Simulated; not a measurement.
## Single-point calculation, with input and output: HfC

System: HfC (Fm-3m, 2 atoms in the cell).
Method: DFT, PBE, plane waves, PAW, spin-orbit coupling.

The structure was built on a prototype by a generator; it need not be a known phase. Figures and captions count atoms from 1; the log counts them from 0 in places.

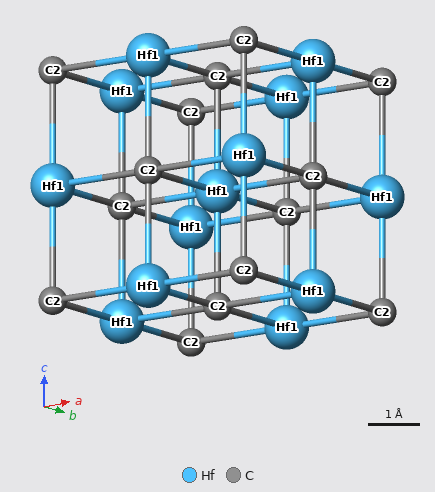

The structure (ball-and-stick view of the cell 4 times as large as that of the calculation, set on its symmetry axes, seen at an oblique angle; atoms are numbered from 1 in the order of the input). An atom can appear more than once, as a periodic image.

## Input file
```yaml
crystal:
  lattice:
    - [0.0, 2.3237547691, 2.3237547691]
    - [2.3237547691, 0.0, 2.3237547691]
    - [2.3237547691, 2.3237547691, 0.0]
  atoms:
    - { symbol: Hf, position: [0.5, 0.5, 0.5] }
    - { symbol: C, position: [0.0, 0.0, 0.0] }
basis:
  ecutwfc: 420
  ecutrho_ratio: 6
kpoints:
  mp_grid: { grid: [15, 15, 15] }
hamiltonian:
  xc: pbe
scf:
  occupations: { method: gaussian, width: 0.05 }
output:
  forces: true
  stress: true
  write_density: true
  write_potential: true
  elf: true
  volumetric_format: npy
magnetization:
  noncollinear: true
  spin_orbit: true
```

Launch command:
```bash
dft run input.yaml --threads 4 --pin off --max-ram 7168MiB --backend cpu --events-out ev --progress --plain --runs-dir out
```

## What the program printed
```
Engine: dft, aarch64-unknown-linux-gnu
Pseudopotentials: kind: paw_fr
Pseudopotential: Hf, paw_fr, valence charge 26, recommended cutoff 420 eV (normal), Hf.paw#standard-fr
Pseudopotential: C, paw_fr, valence charge 4, recommended cutoff 420 eV (normal), C.paw#standard-fr
Functional definition: PBE
  parameter kappa = 0.804
  parameter beta = 0.06672455060314922
  exchange = pbe_x(kappa = kappa, mu = beta*pi^2/3)
  correlation = pbe_c(beta = beta)
non-collinear run that drives no moment, with spin-orbit: no starting moment large enough to seed its density (crystal.atoms[].spin), no starting occupations that ask for one, no magnetisation constraint and no magnetic field, so the semilocal B_xc is pinned to zero
Crystal: 2 atoms, lattice volume = 25.096 Å³
Basis set: ecut = 420 eV, 531 PW (Γ), exchange–correlation on 54×54×54 points (8 copies of the dense FFT grid, shifted against one another)
Bands: 38, of which v1, the nominal top of the filled ones, is band 30 counted from 1 (29 counted from 0)
Symmetry: 48 space group operations + 48 with time reversal
Magnetic group: BNS 225.117 (UNI 1619), of the structure as read, at distance tolerance 2.9e-5 Å
k-points: 120 of 3375
Projection manifold: j_resolved (fully-relativistic pseudo-atomic orbitals)
Non-local potential: Hf, projectors of the file, l = 0: 3, l = 1: 4, l = 2: 4, l = 3: 6
Non-local potential: C, projectors of the file, l = 0: 2, l = 1: 4, l = 2: 2
PAW form: soft (Blöchl's): semilocal exchange-correlation on the pseudo side does not see the compensation charge
PAW one-centre angular grid: Hf, 590 points (default); XC on 64 Gauss nodes
PAW one-centre angular grid: C, 110 points (default); XC on 64 Gauss nodes
Initial density: superposition of atomic densities (chi_scale 0.1, normalization cell, long waves kept (reshape's long-wave potential 0.00 eV rms))
Initial wavefunctions: pseudopotential atomic-orbital guess
Functional: x = pbe(κ = 0.804, μ = 0.2195149727645171), c = pbe(β = 0.06672455060314922)
SCF iter   1: F=—  HF=-15993.411562 eV  |F-HF|=—  |Δ(HF+E_count)|=         —  Δρ=9.26e-2  dr2=2.95e0  dr2_m=0.00e0 (ungated)  ethr=3.10e-3  |M|=0.00e0 ∫|m|=0.00e0 μB  |m|>n=0.0e0 m-floor=0.0e0 τ_xc=0.0e0  β_m=0.30  ⟨swp⟩=5.3  Hψ=9289  notcnv=0  defer=14
preconditioner: auto → Kerker (q_TF=auto, 2.811 Å⁻¹)  [metal: Δε(μ)=0.014 eV  Ē_g=17.724 eV  σ=0.050 eV  W_gap=0.15  n_scr=14 (ndim 8)  ℏωp=39.2 eV  f_vac=0.000  D(μ)=0.30/eV (n_scr^D=0)]
spin=Noncollinear: Kerker preconditioning applied to the charge; magnetization (m_x, m_y, m_z) channels mix plain (no charge-response kernel on spin).
SCF iter   2: F=—  HF=-15992.993350 eV  |F-HF|=—  |Δ(HF+E_count)|=   4.18e-1  Δρ=5.56e-2  dr2=1.01e0  dr2_m=0.00e0 (ungated)  ethr=3.10e-3  |M|=0.00e0 ∫|m|=0.00e0 μB  |m|>n=0.0e0 m-floor=0.0e0 τ_xc=0.0e0  β_m=0.50  ⟨swp⟩=2.1  Hψ=3135  notcnv=0  defer=304
SCF iter   3: F=—  HF=-15992.778486 eV  |F-HF|=—  |Δ(HF+E_count)|=   2.15e-1  Δρ=1.61e-2  dr2=4.04e-2  dr2_m=0.00e0 (ungated)  ethr=3.10e-3  |M|=0.00e0 ∫|m|=0.00e0 μB  |m|>n=0.0e0 m-floor=0.0e0 τ_xc=0.0e0  β_m=0.53  ⟨swp⟩=2.0  Hψ=3332  notcnv=0  defer=298
SCF iter   4: F=—  HF=-15992.775821 eV  |F-HF|=—  |Δ(HF+E_count)|=   2.66e-3  Δρ=8.60e-3  dr2=8.91e-3  dr2_m=0.00e0 (ungated)  ethr=1.35e-4  |M|=0.00e0 ∫|m|=0.00e0 μB  |m|>n=0.0e0 m-floor=0.0e0 τ_xc=0.0e0  β_m=0.65  ⟨swp⟩=2.1  Hψ=4599  notcnv=0  defer=304
SCF iter   5: F=—  HF=-15992.777666 eV  |F-HF|=—  |Δ(HF+E_count)|=   1.84e-3  Δρ=1.98e-3  dr2=4.56e-4  dr2_m=0.00e0 (ungated)  ethr=2.97e-5  |M|=0.00e0 ∫|m|=0.00e0 μB  |m|>n=0.0e0 m-floor=0.0e0 τ_xc=0.0e0  β_m=0.82  ⟨swp⟩=2.0  Hψ=4357  notcnv=0  defer=304
SCF iter   6: F=—  HF=-15992.777541 eV  |F-HF|=—  |Δ(HF+E_count)|=   1.25e-4  Δρ=4.79e-4  dr2=5.98e-5  dr2_m=0.00e0 (ungated)  ethr=1.52e-6  |M|=0.00e0 ∫|m|=0.00e0 μB  |m|>n=0.0e0 m-floor=0.0e0 τ_xc=0.0e0  β_m=0.91  ⟨swp⟩=2.1  Hψ=3474  notcnv=0  defer=304
SCF iter   7: F=—  HF=-15992.777545 eV  |F-HF|=—  |Δ(HF+E_count)|=   4.27e-6  Δρ=1.42e-4  dr2=5.14e-6  dr2_m=0.00e0 (ungated)  ethr=1.99e-7  |M|=0.00e0 ∫|m|=0.00e0 μB  |m|>n=0.0e0 m-floor=0.0e0 τ_xc=0.0e0  β_m=0.96  ⟨swp⟩=2.1  Hψ=4020  notcnv=0  defer=304
SCF iter   8: F=—  HF=-15992.777545 eV  |F-HF|=—  |Δ(HF+E_count)|=   3.34e-7  Δρ=2.64e-5  dr2=1.52e-7  dr2_m=0.00e0 (ungated)  ethr=1.71e-8  |M|=0.00e0 ∫|m|=0.00e0 μB  |m|>n=0.0e0 m-floor=0.0e0 τ_xc=0.0e0  β_m=0.98  ⟨swp⟩=2.1  Hψ=3976  notcnv=0  defer=304
SCF iter   9: F=-15992.777545 eV  HF=-15992.777545 eV  |F-HF|=8.47e-9  |Δ(HF+E_count)|=   3.91e-8  Δρ=6.01e-6  dr2=8.57e-9  dr2_m=0.00e0 (ungated)  ethr=3.33e-10  |M|=0.00e0 ∫|m|=0.00e0 μB  |m|>n=0.0e0 m-floor=0.0e0 τ_xc=0.0e0  ⟨swp⟩=14.3  Hψ=17261  notcnv=0
SCF 1 converged in 9 iterations: F = -15992.777545 eV  dr2 = 8.57e-9
  Residual-converged pass: ⟨swp⟩=3.3  Hψ=4744  notcnv=0  max |occ|·‖R‖ = 7.0e-9 eV (tolerance 1.0e-8 eV)  dr2=8.57e-9  dr2_m=0.00e0 (ungated)  dr2_onsite=1.49e-8  max |Δocc| = 8.6e-11
  greatest PAW one-centre occupation: 0.998 electrons in one spin orbital (limit 2), on the Hf atom at site 0 (counted from 0), in its partial waves of l = 0
SCF converged after 9 iterations
Magnetization: |M| = 0.0000 μB,  M = (+0.0000, +0.0000, +0.0000) μB
Absolute magnetization: 0.0000 μB (∫|m|)
  site 0: m = (+0.0000, +0.0000, +0.0000) μB, |m| = 0.0000 μB  (R = 0.96 Å)
  site 1: m = (+0.0000, +0.0000, +0.0000) μB, |m| = 0.0000 μB  (R = 0.96 Å)
Free energy (F): -15992.777545 eV
Harris-Foulkes:  -15992.777545 eV  (|F-HF|=8.47e-9)
Internal energy: -15992.776979 eV  (E = F + TS)
E sigma→0 (E₀):  -15992.777262 eV
Entropy (-TS):   -0.000566 eV (-0.283 meV/atom)
Fermi energy:    20.182957 eV
--- Per-component energies (eV) ---
  E_band       = 112.803077
  E_kinetic    = 511.697679
  E_local      = -4981.868821  (includes V_loc(G=0)·N_el)
  E_nonlocal   = -1218.391268
  E_hartree    = 2355.803852
  E_xc         = -348.647028
  E_vxc        = -326.951651  (∫ρ·V_xc dr)
  E_paw        = -7045.110402  (= ΣΔE_a)
  E_vpaw       = 1416.714809  (= ΣTr[D̂ρ^β])
  E_aug_tail   = 0.000001  (compensation charges beyond the density's cutoff)
  E_ewald      = -5266.260991
  E_smearing   = -0.000566  (= −TS)
  E_closure    = 0.000000  (closes the sum)
  Σ components = -15992.777545   (vs F -15992.777545, Δ=0.00e0)
--- Forces (eV/Å), atoms counted from 1 ---
  atom   1  Hf     0.00000000    -0.00000000     0.00000000
  atom   2  C      0.00000000    -0.00000000     0.00000000
  max |Σ_I F_I| component: 4.39e-29 eV/Å
--- Stress (GPa, compression-positive) ---
       -0.108325      -0.000000       0.000000
        0.000000      -0.108325      -0.000000
        0.000000       0.000000      -0.108325
  P = ⅓ Tr σ = -0.1083 GPa (-1.083 kbar)
--- Band table (eV; the first three rows and the last of 120) ---
  k-point 0: bands = ["-40.8365", "-40.8365", "-15.0373", "-15.0373", "-7.2066", "-7.2066", "-7.2066", "-7.2066", "7.8261", "7.8261", "8.2822", "8.2822", "8.2822", "8.2822", "8.2915", "8.2915", "9.9790", "9.9790", "10.0206", "10.0206", "10.0428", "10.0428", "10.0428", "10.0428", "21.0756", "21.0756", "21.2588", "21.2588", "21.2588", "21.2588", "21.4245", "21.4245", "21.4245", "21.4245", "21.7195", "21.7195", "23.5788", "23.5788"]
  k-point 1: bands = ["-40.8347", "-40.8347", "-15.0442", "-15.0442", "-7.2350", "-7.2350", "-7.2102", "-7.2102", "7.9335", "7.9335", "8.2828", "8.2828", "8.2864", "8.2864", "8.2915", "8.2915", "9.9816", "9.9816", "10.0208", "10.0208", "10.0422", "10.0422", "10.0426", "10.0426", "20.3503", "20.3503", "20.6105", "20.6105", "20.6263", "20.6263", "21.7505", "21.7505", "21.7610", "21.7610", "22.1423", "22.1423", "24.1272", "24.1272"]
  k-point 2: bands = ["-40.8297", "-40.8297", "-15.0639", "-15.0639", "-7.3140", "-7.3140", "-7.2204", "-7.2204", "8.1939", "8.1939", "8.2845", "8.2845", "8.2913", "8.2913", "8.3491", "8.3491", "9.9895", "9.9895", "10.0214", "10.0214", "10.0407", "10.0407", "10.0428", "10.0428", "19.2193", "19.2193", "19.7330", "19.7330", "19.7739", "19.7739", "22.1271", "22.1271", "22.1410", "22.1410", "22.5767", "22.5767", "25.2808", "25.2808"]
  k-point 119: bands = ["-40.7819", "-40.7819", "-15.2436", "-15.2436", "-7.7331", "-7.7331", "-7.5788", "-7.5788", "8.2775", "8.2775", "8.2874", "8.2874", "8.2992", "8.2992", "9.9047", "9.9047", "10.0206", "10.0206", "10.0317", "10.0317", "10.0425", "10.0425", "10.6215", "10.6215", "16.8846", "16.8846", "17.3071", "17.3071", "17.7693", "17.7693", "23.4673", "23.4673", "24.1666", "24.1666", "26.8455", "26.8455", "27.3878", "27.3878"]
```

## File rho_z.tsv
```
# z_ang	rho[e/angstrom^3]	m_x[e/angstrom^3]	m_y[e/angstrom^3]	m_z[e/angstrom^3]	m_norm[e/angstrom^3]
# format = dft-planar-average/11
# lattice	0.000000000	2.323754769	2.323754769
# lattice	2.323754769	0.000000000	2.323754769
# lattice	2.323754769	2.323754769	0.000000000
# sites	2
# site	72	2.323754769	2.323754769	2.323754769
# site	6	0.000000000	0.000000000	0.000000000
0.000000	4.916305e-1	0.000000e0	0.000000e0	0.000000e0	0.000000e0
0.121714	4.891109e-1	0.000000e0	0.000000e0	0.000000e0	0.000000e0
0.243429	4.823181e-1	0.000000e0	0.000000e0	0.000000e0	0.000000e0
0.365143	4.750404e-1	0.000000e0	0.000000e0	0.000000e0	0.000000e0
0.486857	4.771845e-1	0.000000e0	0.000000e0	0.000000e0	0.000000e0
0.608571	5.068421e-1	0.000000e0	0.000000e0	0.000000e0	0.000000e0
0.730286	5.895332e-1	0.000000e0	0.000000e0	0.000000e0	0.000000e0
0.852000	7.535947e-1	0.000000e0	0.000000e0	0.000000e0	0.000000e0
0.973714	1.020798e0	0.000000e0	0.000000e0	0.000000e0	0.000000e0
1.095429	1.393048e0	0.000000e0	0.000000e0	0.000000e0	0.000000e0
1.217143	1.840214e0	0.000000e0	0.000000e0	0.000000e0	0.000000e0
1.338857	2.297176e0	0.000000e0	0.000000e0	0.000000e0	0.000000e0
1.460571	2.675955e0	0.000000e0	0.000000e0	0.000000e0	0.000000e0
1.582286	2.891534e0	0.000000e0	0.000000e0	0.000000e0	0.000000e0
1.704000	2.891534e0	0.000000e0	0.000000e0	0.000000e0	0.000000e0
1.825714	2.675955e0	0.000000e0	0.000000e0	0.000000e0	0.000000e0
1.947428	2.297176e0	0.000000e0	0.000000e0	0.000000e0	0.000000e0
2.069143	1.840214e0	0.000000e0	0.000000e0	0.000000e0	0.000000e0
2.190857	1.393048e0	0.000000e0	0.000000e0	0.000000e0	0.000000e0
2.312571	1.020798e0	0.000000e0	0.000000e0	0.000000e0	0.000000e0
2.434286	7.535947e-1	0.000000e0	0.000000e0	0.000000e0	0.000000e0
2.556000	5.895332e-1	0.000000e0	0.000000e0	0.000000e0	0.000000e0
2.677714	5.068421e-1	0.000000e0	0.000000e0	0.000000e0	0.000000e0
2.799428	4.771845e-1	0.000000e0	0.000000e0	0.000000e0	0.000000e0
2.921143	4.750404e-1	0.000000e0	0.000000e0	0.000000e0	0.000000e0
3.042857	4.823181e-1	0.000000e0	0.000000e0	0.000000e0	0.000000e0
3.164571	4.891109e-1	0.000000e0	0.000000e0	0.000000e0	0.000000e0
```

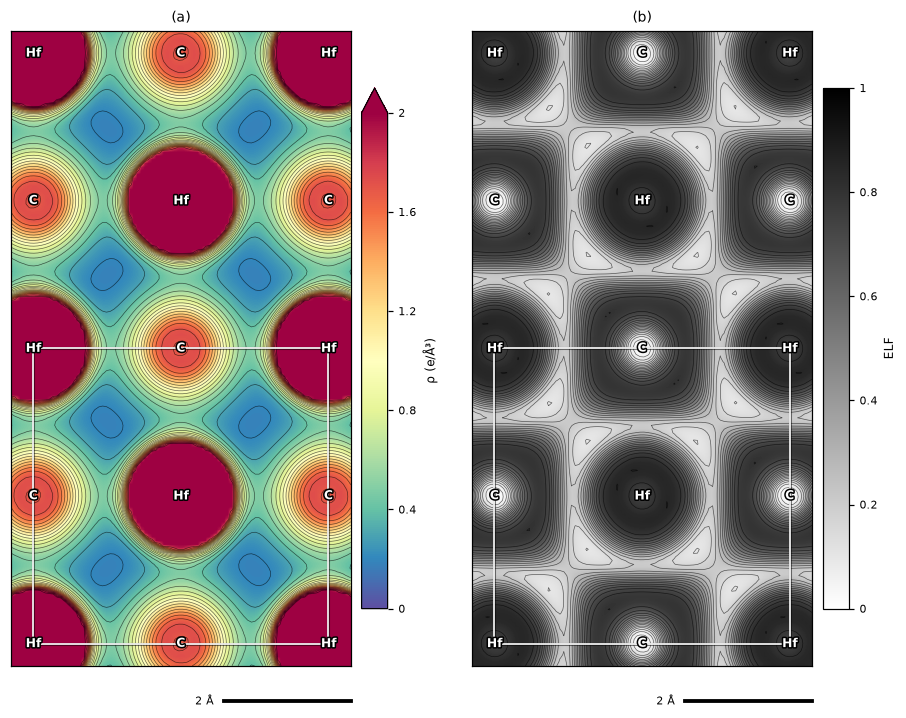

(a) valence pseudo-density; (b) ELF on the (001) plane of the conventional cell. Hf–C (2.32 Å): ρ at the midpoint is about 0.5 e/Å³; the ELF is about 0.25 at the midpoint. Away from the nuclei the density in this plane falls to 0.18 e/Å³ at its lowest. The strong features right at Hf lie inside the PAW spheres (semicore, d or f shells) and say nothing about bonding. In a PAW calculation such maps are meaningful between the atoms, not at the nuclei.

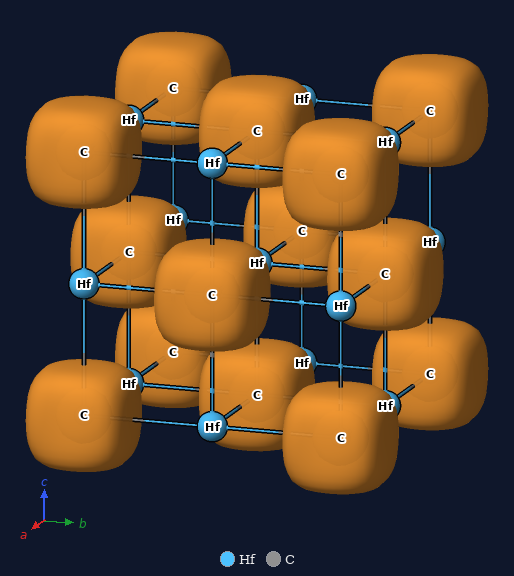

Isosurface of the electron localisation function at 0.65 (orange), seen slightly off an axis. Only the valence region is drawn (cores and ρ < 0.01 e/Å³ removed). Sticks mark near contacts. The outline is the cell set on symmetry axes. Profiles from the grid: Hf–C (2.32 Å): the ELF is about 0.25 at the midpoint.

## Results in brief

```tsv
quantity	value
outcome	converged
space group (tolerance 0.01 Å)	Fm-3m (225)
electrons treated	30
free energy	−15992.7775 eV
Fermi energy	20.183 eV
net moment of the cell	0.00 μB
integrated absolute moment	0.00 μB
pressure	−0.11 GPa
largest force (length of the vector)	under 0.001 eV/Å
hardware	4 threads of Arm Neoverse V2, 24 GiB of memory available, shared host
wall time	9.8 s (CPU time 37 s)
peak memory	0.6 GiB
```

Settings noted for this run: kpoints.mp_grid.grid = [15, 15, 15], basis.ecutrho_ratio = 6.
